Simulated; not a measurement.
## Electronic structure of Ta₃N in real space

Input

```
crystal:
  lattice:
    - [-1.7785175598, 1.7785175598, 4.810449773]
    - [1.7785175598, -1.7785175598, 4.810449773]
    - [1.7785175598, 1.7785175598, -4.810449773]
  atoms:
    - { symbol: Ta, position: [0.5, 0.5, 0.0] }
    - { symbol: Ta, position: [0.25, 0.75, 0.5] }
    - { symbol: Ta, position: [0.75, 0.25, 0.5] }
    - { symbol: "N", position: [0.0, 0.0, 0.0] }
basis:
  ecutwfc: 500
kpoints:
  mp_grid: { grid: [18, 18, 18] }
hamiltonian:
  xc: r2scan
scf:
  occupations: { method: gaussian, width: 0.1 }
output:
  forces: true
  stress: true
  eigenvalues: true
  write_density: true
  write_potential: true
  elf: true
  volumetric_format: npy
relax:
  adjacent_minimum: "off"
  f_tol: 0.01
  max_steps: 80
  cell: { stress_tol: 0.05 }
```

Run with:

```sh
dft run input.yaml --threads 1 --pin off --max-ram 2560MiB --backend cpu --events-out ev --progress --plain --runs-dir out
```

Below, planes, directions and counts refer to the conventional cell (a = 3.55 Å, b = 3.55 Å, c = 9.66 Å, α = 90.00°, β = 90.00°, γ = 90.00°).

The fields are those of the relaxed geometry.

Space group I4/mmm; started from the TiAl3 (D0_22)_139 prototype, which need not be the ambient phase.

Computed with an electronic-structure code, DFT r2SCAN, scalar-relativistic, plane waves, PAW.

The density is the valence pseudo-density of a PAW calculation; it isn't the true density close to the nuclei.

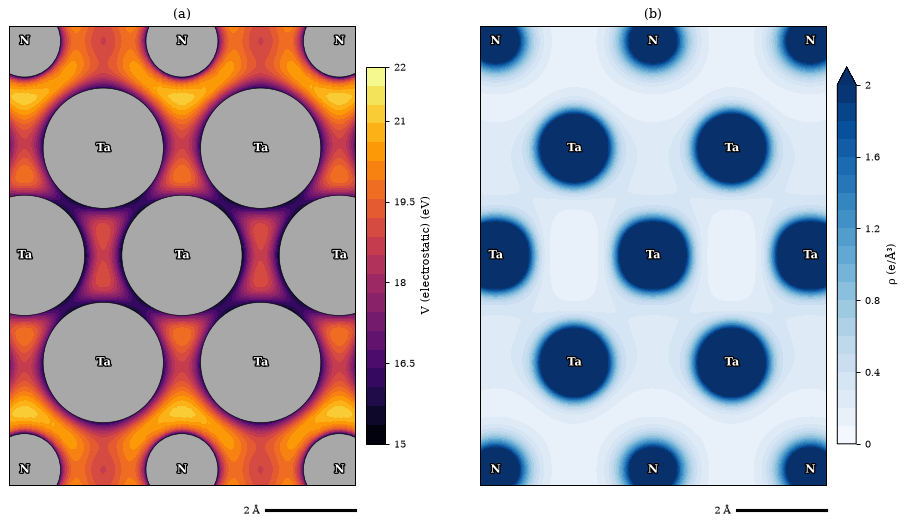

Figure 1. (a) electrostatic potential (local pseudopotential plus Hartree) felt by an electron; (b) valence electron density on the (100) plane of the conventional cell. Grey discs cover the atomic cores in the potential map.

Read the bonding off the picture.

The section cuts through Ta and N sites. Between the atoms the lowest density in this plane is 0.13 e/Å³. Outside the cores the potential energy rises away from the atoms and is highest about 1.3 Å from the nearest atoms; its zero is arbitrary.

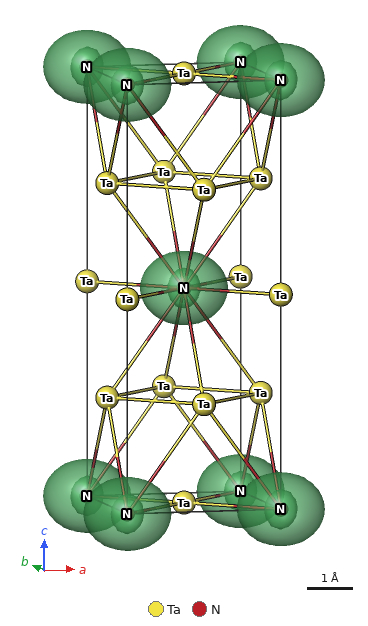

Figure 2. Isosurface of the electron localisation function at 0.65 (green), seen slightly off an axis. Only the valence region is drawn (cores and ρ < 0.01 e/Å³ removed). Sticks mark near contacts.

Identify the bonds, lone pairs and shells in this picture.

The ELF exceeds this value in two regions wrapped around N (the valence shell of each), counted in one cell of 8 atoms. Any copies at cell faces, edges or corners count once. Along the contacts the grid gives the following. Ta–N (2.51 Å): the ELF peaks at about 0.85 in the valence shell of N, 0.7 Å from its nucleus, and is about 0.10 at the midpoint: no shared electron pair shows on this line. Ta–Ta (2.51 Å): the ELF is about 0.30 at the midpoint.

Does the calculation give a band gap?

It has no gap at the Fermi level in this calculation; for some compounds with open d or f shells that is a failure of the functional, or of the magnetic order tried, and not a property.

Time and hardware: the r2SCAN cell relaxation behind this (4 atoms in its input) needed 4.5 min on one thread of Intel Xeon 6975P-C (Granite Rapids), with a peak memory of 1.3 GiB. The host was shared, so the time is rough. The program was a development build.
